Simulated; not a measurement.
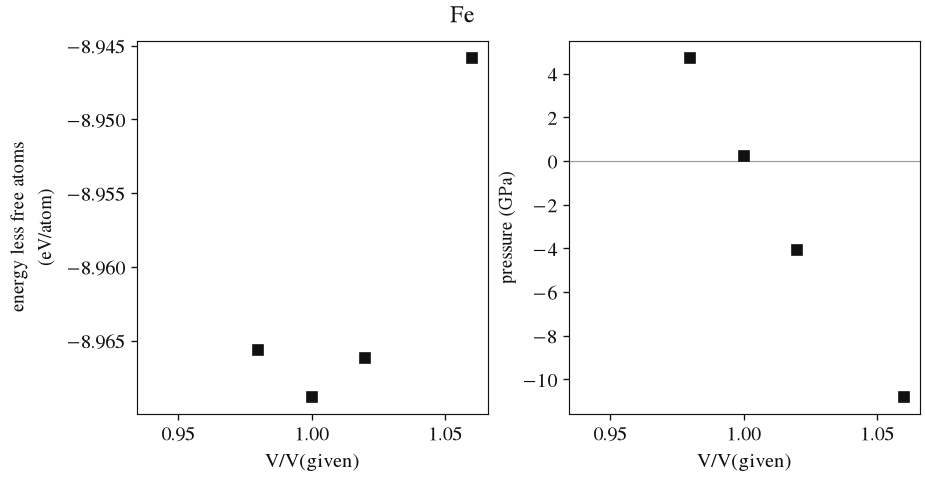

Plotted: energy less free atoms and pressure against V/V(given) for Fe, space group Fm-3m (No. 225).

Cell as given: a = 2.463 Å, b = 2.463 Å, c = 2.463 Å, α = 60.00°, β = 60.00°, γ = 60.00°; 1 atom.

Method: periodic Kohn-Sham DFT of a crystal at fixed atoms, scaled to the stated factor times the given cell; pressure positive in compression, energy less spherical unpolarised free atoms. Level: PBE, collinear spin. The state reached is ferromagnetic.

- method: all-electron LAPW
- relativity: scalar
- k mesh: 18×18×18
- occupations: Fermi–Dirac
- smearing width: 0.05 eV
- basis error target: 0.25 (meV/atom)
- nucleus: Gaussian

V(given) is 10.56 Å³/atom.

The point at V/V(given) 0.941 is left out of the plot. What does the calculation give there?

```json
{"V/V(given)": "0.941", "energy less free atoms (eV/atom)": "-8.9405", "pressure (GPa)": "14.9"}
```

Note: the moment on Fe can depend on the start.

Time and hardware: 5 timed runs behind this needed 39 s to 1.7 min of wall time each (median 44 s), on one thread of Intel Xeon Platinum 8488C (Sapphire Rapids). The hosts were shared, so the times are rough. The program was a development build.
